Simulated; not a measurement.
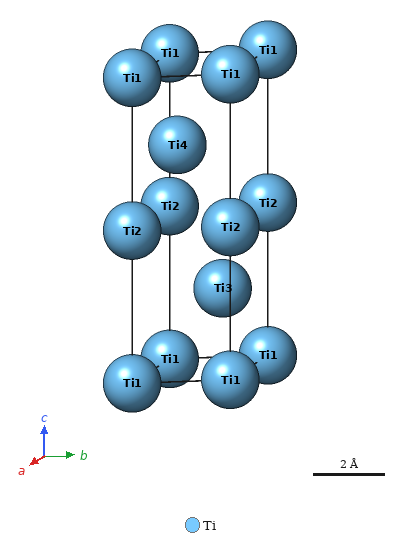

Figure 1. The input geometry of run 1 (spheres-only view of the cell of the calculation, seen slightly off an axis; atoms are numbered from 1 in the order of the input).

## What a change does: single-point calculation on Ti

System: Ti (P6₃/mmc, 4 atoms in the cell).
Method of run 1: DFT, r2SCAN, plane waves (500 eV) with PAW, scalar-relativistic, spin-polarised.

Text and figures count atoms from 1; the logs count them from 0 in places.

### Input, run 1
```yaml
crystal:
  lattice:
    - [2.8077458054, 0.0, 0.0]
    - [-1.4038729027, 2.4315791948, 0.0]
    - [0.0, 0.0, 8.9872831741]
  atoms:
    - { symbol: Ti, position: [0.0, 0.0, 0.0], spin: 0.197 }
    - { symbol: Ti, position: [0.0, 0.0, 0.5], spin: 0.197 }
    - { symbol: Ti, position: [0.3333333333, 0.6666666667, 0.25], spin: -0.129 }
    - { symbol: Ti, position: [0.6666666667, 0.3333333333, 0.75], spin: -0.129 }
hamiltonian:
  xc: r2scan
  pseudopotentials:
    kind: paw
    paw:
      Ti: "pseudopotentials/Ti.paw"
basis:
  ecutwfc: 500
  fft_grid_basis: typed
kpoints:
  mp_grid: { grid: [16, 16, 5], shift: [0, 0, 0] }
magnetization:
  spin_polarized: true
scf:
  occupations: { method: fermi_dirac, width: 0.05 }
output:
  stress: true
```

Hardware: 2 threads of an x86-64 CPU, shared host.

### Output, shortened to warnings, some set-up lines, iterations and results (run 1)
```
WARN: the starting moments were not kept: the SCF closed with an absolute magnetisation of 7.2e-5 μB, where they sum to 0.652 μB in size (4 sites). That is at most 0.1 of that sum. Measured as dr2_m measures the in/out step, that magnetisation stands 5.3e-10 eV from none, at or under the dr2_threshold of 1.0e-7 eV: it is no larger than a step whose dr2_m would equal this threshold. The system may …
Basis set: ecut = 500 eV, 1557 PW (Γ), exchange–correlation on 96×96×288 points (64 copies of the dense FFT grid, shifted against one another)
Symmetry: 24 space group operations
k-points: 90 of 1280
Initial density: superposition of atomic densities (chi_scale 0.1, normalization cell)
[...]
SCF iter   1: F=—  HF=-10017.759595 eV  |F-HF|=—  |Δ(HF+E_count)|=         —  Δρ=3.47e-2 (↑3.47e-2 ↓3.33e-2)  dr2=2.75e0  dr2_τ=1.52e-2  dr2_m=1.06e-2  M=0.104 μB ∫|m|=0.420 …
SCF iter   2: F=—  HF=-10016.991451 eV  |F-HF|=—  |Δ(HF+E_count)|=   7.68e-1  Δρ=2.17e-2 (↑2.17e-2 ↓2.17e-2)  dr2=1.17e0  dr2_τ=4.31e-3  dr2_m=1.30e-4  M=0.108 μB ∫|m|=0.421 …
SCF iter   3: F=—  HF=-10016.638363 eV  |F-HF|=—  |Δ(HF+E_count)|=   3.53e-1  Δρ=7.59e-3 (↑7.41e-3 ↓7.59e-3)  dr2=5.24e-2  dr2_τ=1.71e-3  dr2_m=8.84e-3  M=0.101 μB ∫|m|=0.396 …
SCF iter   4: F=—  HF=-10016.789684 eV  |F-HF|=—  |Δ(HF+E_count)|=         —  Δρ=4.41e-3 (↑4.18e-3 ↓4.41e-3)  dr2=2.19e-2  dr2_τ=4.52e-4  dr2_m=1.65e-4  M=0.078 μB ∫|m|=0.337 …
SCF iter   5: F=—  HF=-10016.834055 eV  |F-HF|=—  |Δ(HF+E_count)|=   4.44e-2  Δρ=3.31e-3 (↑3.18e-3 ↓3.31e-3)  dr2=1.28e-2  dr2_τ=2.78e-4  dr2_m=2.26e-4  M=0.061 μB ∫|m|=0.289 …
[... 9 lines ...]
SCF iter  15: F=—  HF=-10016.885518 eV  |F-HF|=—  |Δ(HF+E_count)|=   4.12e-8  Δρ=2.22e-6 (↑2.22e-6 ↓1.97e-6)  dr2=1.17e-9  dr2_τ=1.37e-10  dr2_m=2.18e-9  M=0.000 μB …
SCF iter  16: F=—  HF=-10016.885518 eV  |F-HF|=—  |Δ(HF+E_count)|=   1.84e-8  Δρ=9.28e-7 (↑8.16e-7 ↓9.28e-7)  dr2=6.20e-10  dr2_τ=3.30e-11  dr2_m=9.67e-11  M=0.000 μB …
SCF iter  17: F=—  HF=-10016.885518 eV  |F-HF|=—  |Δ(HF+E_count)|=   2.00e-9  Δρ=1.10e-6 (↑5.67e-7 ↓1.10e-6)  dr2=5.75e-10  dr2_τ=2.25e-11  dr2_m=3.14e-10  M=0.000 μB …
SCF iter  18: F=-10016.885518 eV  HF=-10016.885518 eV  |F-HF|=1.82e-11  |Δ(HF+E_count)|=   2.77e-9  Δρ=4.27e-7 (↑1.95e-7 ↓4.27e-7)  dr2=2.12e-10  dr2_τ=3.06e-12  …
SCF 1 converged in 18 iterations: F = -10016.885518 eV  dr2 = 2.12e-10
the search or the solves at the SCF's close seem to have found levels that the self-consistency loop had missed (the run counts 7). By its estimate they hold under 1e-12 electrons; where the run keeps them, the occupations were computed again with them
WARN: the starting moments were not kept: the SCF closed with an absolute magnetisation of 7.2e-5 μB, where they sum to 0.652 μB in size (4 sites). That is at most 0.1 of that sum. Measured as dr2_m measures the in/out step, that magnetisation stands 5.3e-10 eV from none, at or under the …
SCF converged after 18 iterations
Magnetization: 0.0000 μB (24.0000 up, 24.0000 down)
Absolute magnetization: 0.0001 μB (∫|ρ↑−ρ↓|, with the PAW one-centre terms)
Spin contamination: 0.0000 ħ² per cell (⟨S²⟩ above its minimum at these occupations)
Per-site moments (μB) at R_I (Å): [(1.616068732727193e-5, 1.1428569777258049), (1.6160687327268432e-5, 1.1428569777258049), (-1.2376240694842597e-5, 1.1428569777258049), (-1.237624069475193e-5, 1.1428569777258049)]
Free energy (F): -10016.885518 eV
Harris-Foulkes:  -10016.885518 eV  (|F-HF|=1.82e-11)
Internal energy: -10016.847112 eV  (E = F + TS)
E sigma→0 (E₀):  -10016.866315 eV
Entropy (-TS):   -0.038406 eV (-9.601 meV/atom)
Fermi energy:    15.390321 eV
[...]
```

For run 2 the input was changed thus:
```diff
-    - [2.8077458054, 0.0, 0.0]
-    - [-1.4038729027, 2.4315791948, 0.0]
-    - [0.0, 0.0, 8.9872831741]
+    - [2.9685293202, 0.0, 0.0]
+    - [-1.4842646601, 2.5708218032, 0.0]
+    - [0.0, 0.0, 9.5019333874]
```

How does run 2 compare with run 1?

With the same functional and potentials, run 2 lies 99.1 meV per atom lower. The net moment of the cell goes from 0.00 to 0.27 μB. The pressure goes from 18.18 to −3.84 GPa. The volume per atom goes from 15.34 to 18.13 Å³. The number of SCF iterations is the same. The plane waves at Γ go from 1557 to 1895.

### Output, shortened to warnings, some set-up lines, iterations and results (run 2)
```
Basis set: ecut = 500 eV, 1895 PW (Γ), exchange–correlation on 96×96×288 points (64 copies of the dense FFT grid, shifted against one another)
Symmetry: 24 space group operations
k-points: 90 of 1280
Initial density: superposition of atomic densities (chi_scale 0.1, normalization cell)
[...]
SCF iter   1: F=—  HF=-10018.753133 eV  |F-HF|=—  |Δ(HF+E_count)|=         —  Δρ=3.38e-2 (↑3.38e-2 ↓3.26e-2)  dr2=3.36e0  dr2_τ=1.55e-2  dr2_m=8.11e-3  M=0.121 μB ∫|m|=0.476 …
SCF iter   2: F=—  HF=-10017.748865 eV  |F-HF|=—  |Δ(HF+E_count)|=    1.00e0  Δρ=2.09e-2 (↑2.08e-2 ↓2.09e-2)  dr2=1.39e0  dr2_τ=4.32e-3  dr2_m=2.62e-4  M=0.133 μB ∫|m|=0.510 …
SCF iter   3: F=—  HF=-10017.087180 eV  |F-HF|=—  |Δ(HF+E_count)|=   6.62e-1  Δρ=7.12e-3 (↑6.99e-3 ↓7.12e-3)  dr2=6.28e-2  dr2_τ=2.04e-3  dr2_m=5.53e-3  M=0.147 μB ∫|m|=0.564 …
SCF iter   4: F=—  HF=-10017.204075 eV  |F-HF|=—  |Δ(HF+E_count)|=         —  Δρ=4.32e-3 (↑4.25e-3 ↓4.32e-3)  dr2=2.76e-2  dr2_τ=5.65e-4  dr2_m=3.16e-4  M=0.156 μB ∫|m|=0.609 …
SCF iter   5: F=—  HF=-10017.246413 eV  |F-HF|=—  |Δ(HF+E_count)|=   4.23e-2  Δρ=2.97e-3 (↑2.96e-3 ↓2.97e-3)  dr2=1.30e-2  dr2_τ=2.76e-4  dr2_m=1.97e-4  M=0.163 μB ∫|m|=0.651 …
[... 9 lines ...]
SCF iter  15: F=—  HF=-10017.281820 eV  |F-HF|=—  |Δ(HF+E_count)|=   5.08e-6  Δρ=1.18e-5 (↑9.05e-6 ↓1.18e-5)  dr2=9.48e-8  dr2_τ=3.93e-9  dr2_m=4.67e-8  M=0.271 μB ∫|m|=1.550 …
SCF iter  16: F=—  HF=-10017.281821 eV  |F-HF|=—  |Δ(HF+E_count)|=   4.44e-7  Δρ=6.06e-6 (↑6.06e-6 ↓5.72e-6)  dr2=4.52e-8  dr2_τ=1.36e-9  dr2_m=1.03e-8  M=0.270 μB ∫|m|=1.544 …
SCF iter  17: F=—  HF=-10017.281821 eV  |F-HF|=—  |Δ(HF+E_count)|=   2.12e-7  Δρ=3.01e-6 (↑2.91e-6 ↓3.01e-6)  dr2=1.49e-8  dr2_τ=4.35e-10  dr2_m=4.33e-10  M=0.270 μB …
SCF iter  18: F=-10017.281821 eV  HF=-10017.281821 eV  |F-HF|=1.14e-8  |Δ(HF+E_count)|=   1.29e-7  Δρ=2.20e-6 (↑1.68e-6 ↓2.20e-6)  dr2=6.23e-9  dr2_τ=1.91e-10  dr2_m=3.54e-10 …
SCF 1 converged in 18 iterations: F = -10017.281821 eV  dr2 = 6.23e-9
this state was not tested for a lower state beside it, because the mixer in use, unlike msr1, does not test its closes by its own steps (another_mixer; see scf.mixing.algorithm and scf.lower_state_search)
SCF converged after 18 iterations
Magnetization: 0.2696 μB (24.1348 up, 23.8652 down)
Absolute magnetization: 1.5449 μB (∫|ρ↑−ρ↓|, with the PAW one-centre terms)
Spin contamination: 0.3150 ħ² per cell (⟨S²⟩ above its minimum at these occupations)
Per-site moments (μB) at R_I (Å): [(0.3680693580741912, 1.2083018486575827), (0.3680693580741909, 1.2083018486575827), (-0.26292834135452026, 1.2083018486575827), (-0.26292834135452, 1.2083018486575827)]
Free energy (F): -10017.281821 eV
Harris-Foulkes:  -10017.281821 eV  (|F-HF|=1.14e-8)
Internal energy: -10017.241793 eV  (E = F + TS)
E sigma→0 (E₀):  -10017.261807 eV
Entropy (-TS):   -0.040028 eV (-10.007 meV/atom)
Fermi energy:    12.653562 eV
--- Per-component energies (eV) ---
  E_band       = -716.715597
  E_kinetic    = 1085.090564
  E_local      = -3330.374099  (includes V_loc(G=0)·N_el)
  E_nonlocal   = 28.820092
  E_hartree    = 1355.492191
  E_xc         = -369.911847
  E_vxc        = -528.702065  (∫ρ·V_xc dr)
  E_paw        = -4226.085296  (= ΣΔE_a)
  E_vpaw       = -718.978499  (= ΣTr[D̂ρ^β])
  E_aug_tail   = 0.000355  (compensation charges beyond the density's cutoff)
  E_vtau       = 36.439446  (kinetic-family band-sum trace: ∫τ·v_τ [+ j·A + Jᵃ·Aᵃ] dr)
  E_ewald      = -4559.259923
  E_core_change = -1.013829  (= ΣΔE_core)
  E_smearing   = -0.040028  (= −TS)
  E_closure    = 0.000000  (closes the sum)
  Σ components = -10017.281821   (vs F -10017.281821, Δ=0.00e0)
--- Stress (GPa, compression-positive) ---
       -4.127664       0.000000       0.000000
       -0.000000      -4.127664       0.000000
        0.000000       0.000000      -3.266058
  P = ⅓ Tr σ = -3.8405 GPa (-38.405 kbar)
```

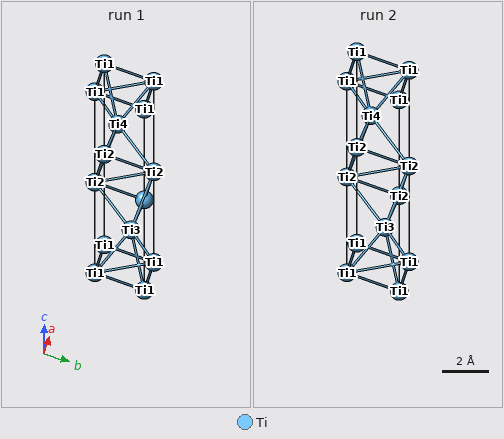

Figure 2. The two input geometries at one scale (ball-and-stick view of the cell of the calculation, seen at an oblique angle). No atom moves by more than 0.005 Å relative to the cell. The volume changes by +18.2 %, with a = b 2.808 → 2.969 Å (+5.7 %), c 8.987 → 9.502 Å (+5.7 %). Among the contacts that change: Ti1–Ti1 2.808 → 2.969 Å, Ti1–Ti3 2.771 → 2.929 Å.

### The two runs side by side

| quantity | run 1 | run 2 |
| --- | --- | --- |
| outcome | converged | converged |
| free energy per atom (eV) | −2504.2214 | −2504.3205 |
| energy per atom, smearing taken to zero (eV) | −2504.2166 | −2504.3155 |
| net moment of the cell (μB) | 0.00 | 0.27 |
| absolute moment of the cell (μB) | 0.00 | 1.54 |
| pressure (GPa) | 18.18 | −3.84 |
| volume per atom (Å³) | 15.34 | 18.13 |
| SCF iterations | 18 | 18 |
| irreducible k-points | 90 | 90 |
| plane waves at Γ | 1557 | 1895 |
| wall time (shared host) | 1.7 min | 44 s |

For run 1: Warnings: starting moments were lost or changed. The cell is under a pressure of 18.2 GPa at this level, so it is not at its volume of zero pressure. For run 2: Warnings: no lower state was ruled out.
